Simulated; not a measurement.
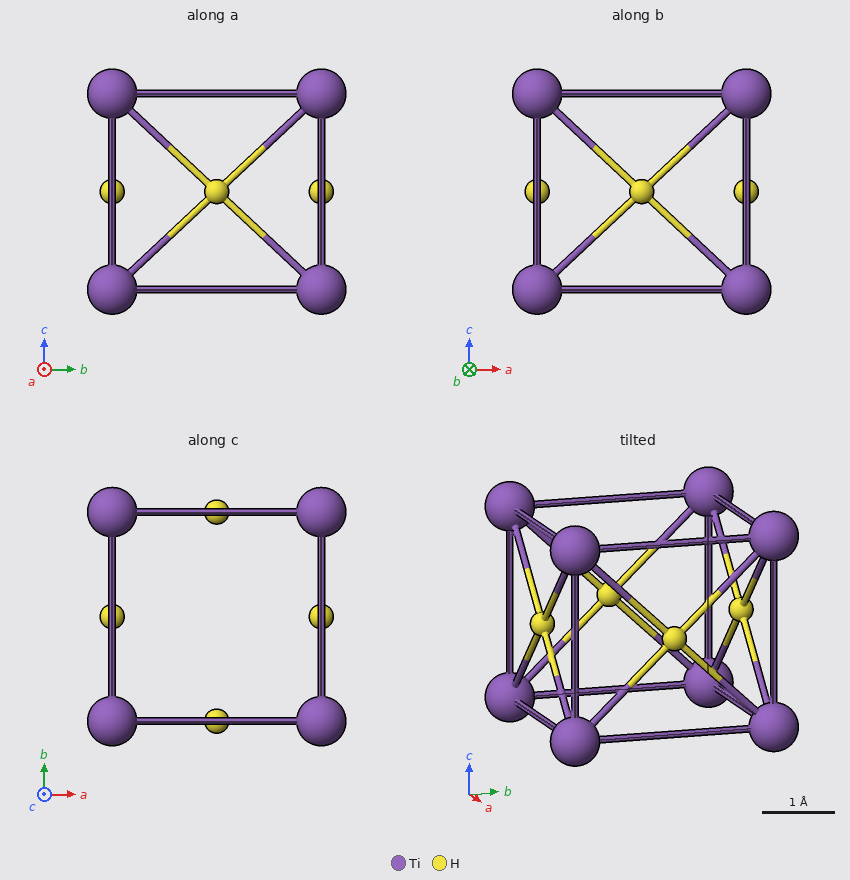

Crystal structure, ball-and-stick style, seen along the a axis, along the b axis, along the c axis and slightly off an axis. Atoms at the boundary of the conventional unit cell (the box) are drawn once for each face, edge or corner they touch.

Lattice parameters: a = 2.919 Å, b = 2.919 Å, c = 2.734 Å, α = 90.00°, β = 90.00°, γ = 90.00°.

Record the structure as a table of Wyckoff sites.

Answer. Space group P4/mmm (No. 123).
```json
{"atom": "Ti", "site": "1a", "x": "0.0000", "y": "0.0000", "z": "0.0000"}
{"atom": "H", "site": "2e", "x": "0.5000", "y": "0.0000", "z": "0.5000"}
```

Its origin is a random cell made by a generator, so it need not be a real form of the compound. The geometry was optimised with DFT PBE, scalar-relativistic, plane waves, PAW.

Run time: the PBE cell relaxation behind this (3 atoms in its input) took 25 s of wall time on one thread of Arm Neoverse V2, with a peak memory of 0.41 GiB. The host was shared, so the time is rough. The program was a development build.
